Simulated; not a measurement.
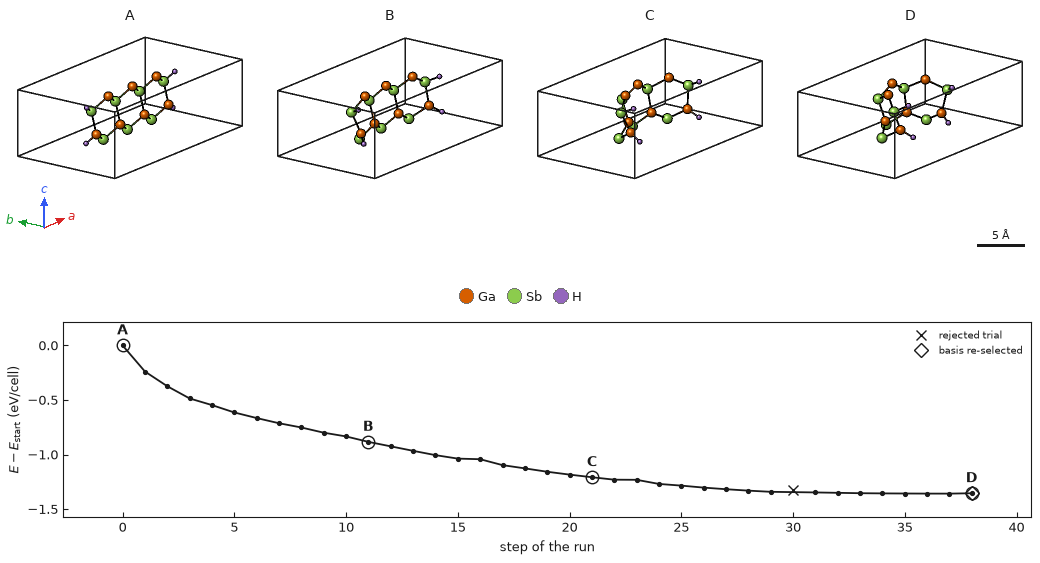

Frames of a relaxation of a wire of composition Ga$_{7}$Sb$_{7}$H$_{4}$, marked on the history of the run. Style: ball-and-stick. Shown: the cell of the calculation, with the vacuum cut short, from a free direction.

Case: armchair ribbon, 7 formula units a period, edges capped with H.

Method: DFT PBEsol, scalar-relativistic, plane waves, PAW. Settings: plane-wave cutoff 420 eV; k-point mesh 1 × 1 × 5; occupations gaussian; smearing width 0.05 eV; no spin polarisation; cell relaxed at fixed a, b, alpha, beta, gamma; force threshold 0.02 eV/Å; at most 45 steps.

### What happens along the run?

The largest moves relative to the structure's centre, 5.44 Å, are those of H atoms. By element the largest moves are H 5.44 Å, Ga 3.02 Å, Sb 2.83 Å. Along the periodic axis the drawn cell goes c 7.466 → 7.245 Å (−3.0 %). Near-neighbour distances that change, for instance: Ga–Sb 2.579 → 2.623 Å, Ga–Sb 2.579 → 2.596 Å, H–Sb 1.710 → 1.721 Å. Among the angles between lasting bonds that change: Ga–Sb–H 113.4° → 92.9°, Ga–Sb–Ga 113.4° → 93.0°, Ga–Sb–Ga 113.4° → 95.5°. After 36 accepted moves (38 points after the start) the energy has fallen by 1.354 eV per cell of the calculation. Largest force component: 0.41 eV/Å at the start, 0.018 eV/Å at the end. The line search rejected the trial step at point 30 of the run, counted from 0. The SCF was repeated once at an unchanged geometry on a basis and grid sized afresh for the cell, which shifted the energy by 3.5 meV per cell of the calculation at most. Energy changes below include the shifts from bases selected anew. From step 0 to 11: H atoms move most (1.96 Å), energy −0.884 eV per cell of the calculation. From step 11 to 21: H atoms move most (1.92 Å), energy −0.324 eV per cell of the calculation. From step 21 to 38: H atoms move most (2.16 Å), energy −0.147 eV per cell of the calculation.

```csv
step,"E − E(0), meV/atom","largest force component, eV/Å",note
0,0.00,0.4094,
1,-13.27,0.3694,
2,-20.76,0.2775,
3,-26.98,0.1531,
4,-30.36,0.2757,
5,-34.12,0.1368,
6,-36.96,0.1142,
7,-39.60,0.0742,
8,-41.76,0.1474,
9,-44.41,0.1340,
10,-46.31,0.2464,
11,-49.09,0.1224,
13,-53.64,0.0801,
14,-55.84,0.0734,
16,-57.91,0.1782,
17,-60.92,0.1592,
19,-64.30,0.0556,
20,-65.75,0.0617,
22,-68.33,0.0769,
23,-68.39,0.2636,
25,-71.35,0.1234,
26,-72.36,0.0995,
28,-73.90,0.0664,
29,-74.50,0.0657,
31,-74.82,0.0098,
32,-75.02,0.0194,
34,-75.31,0.0833,
35,-75.37,0.0526,
37,-75.43,0.0181,
38,-75.23,0.0181,"same geometry, new basis"
```

Cost: the PBEsol cell relaxation behind this (18 atoms in its input) took 9.4 min of wall time on 4 threads of Intel Xeon 6975P-C (Granite Rapids), with a peak memory of 3.2 GiB. Launch command: `dft run input.yaml --threads 4 --pin off --max-ram 11264MiB --backend cpu --events-out ev --progress --plain --runs-dir out`. The host was shared, so the time is rough. The program was a development build.
